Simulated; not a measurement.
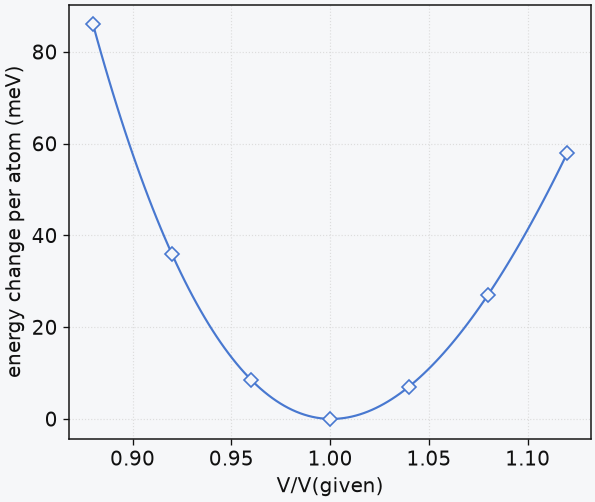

Plotted: energy change per atom against V/V(given).

Calculation: plane-wave DFT, scalar-relativistic PAW made under PBE with cores redone for the functional, no dispersion; the given relaxed cell is scaled uniformly, energy at zero smearing counts from the unscaled cell, pressure at the given Fermi-Dirac smearing is positive in compression. Level: r2SCAN, no spin polarisation.

### For which of these solids was it computed?
A. Be, Fm-3m (No. 225), 7.9 Å³/atom
B. Ti, Fd-3m (No. 227), 21.6 Å³/atom
C. Cs, P6_3/mmc (No. 194), 124.1 Å³/atom
D. B, Pm-3m (No. 221), 6.7 Å³/atom

D, B: energy change per atom from 0.00 meV to 85.98 meV, V0 6.697 Å³/atom, B0 232 GPa. The others give: Be, energy change per atom from 0.00 meV to 51.10 meV, V0 7.876 Å³/atom, B0 122 GPa; Ti, energy change per atom from 0.00 meV to 35.19 meV, V0 21.31 Å³/atom, B0 33.6 GPa; Cs, energy change per atom from 0.00 meV to 13.39 meV, V0 124.8 Å³/atom, B0 1.82 GPa.

Run times: 28 timed runs behind this (r2SCAN equation of state) needed 2.3 to 39 s of wall time each (median 5.7 s), on one thread of Intel Xeon Platinum 8259CL (Skylake/Cascade Lake). The hosts were shared with other jobs. The program was a development build.
